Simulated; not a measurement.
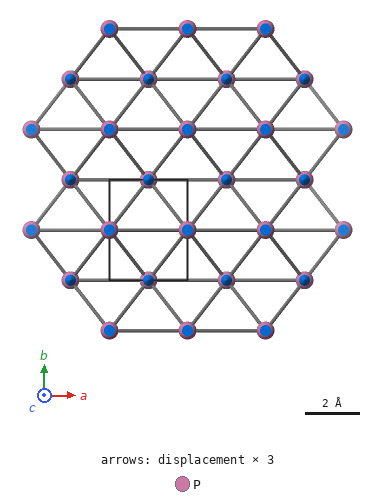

A relaxation of crystalline P (a generated structure, set up in Pmmn) (coarse preliminary run). The starting structure is drawn; blue arrows show the displacements (the part carried along by the change of the cell is left out), magnified 3 times.

A ball-and-stick model of the cell of the calculation, repeated 2 × 2 × 1 with one cell outlined, seen along the c axis.

These are results of DFT PBE, scalar-relativistic, plane waves, PAW, not measurements. (plane-wave cutoff 420 eV; k-point mesh 6 × 6 × 6; occupations gaussian; smearing width 0.1 eV; no spin polarisation; cell and atoms relaxed; force threshold 0.04 eV/Å; at most 70 steps)

What happened in the run?

Answer. The largest moves relative to the cell, 0.27 Å, are those of P atoms. The volume changes by −4.3 %, with a 2.892 → 3.062 Å (+5.9 %), b 3.726 → 3.064 Å (−17.8 %), c 3.608 → 3.967 Å (+9.9 %). Among the contacts that change: P–P 2.703 → 2.348 Å, P–P 2.892 → 3.062 Å. The space group (tolerance 0.01 Å) goes from Pmmn (No. 59) to P4/nmm (No. 129). The energy falls by 0.875 eV per cell of the calculation in 10 accepted moves (12 points after the start). The largest force component goes from 1 to 0.0017 eV/Å. The pressure goes from −12.97 to 0.11 GPa. The line search rejected the trial step at point 8 of the run, counted from 0. At 1 point the geometry stayed and the basis and grid were re-selected for the new cell (energy shift of 2.2 meV per cell of the calculation at most each time). The run took 49 s on 1 thread of Intel(R) Xeon(R) Processor @ 2.50GHz (Skylake/Cascade Lake), with other jobs on the host, peak memory 0.33 GiB.
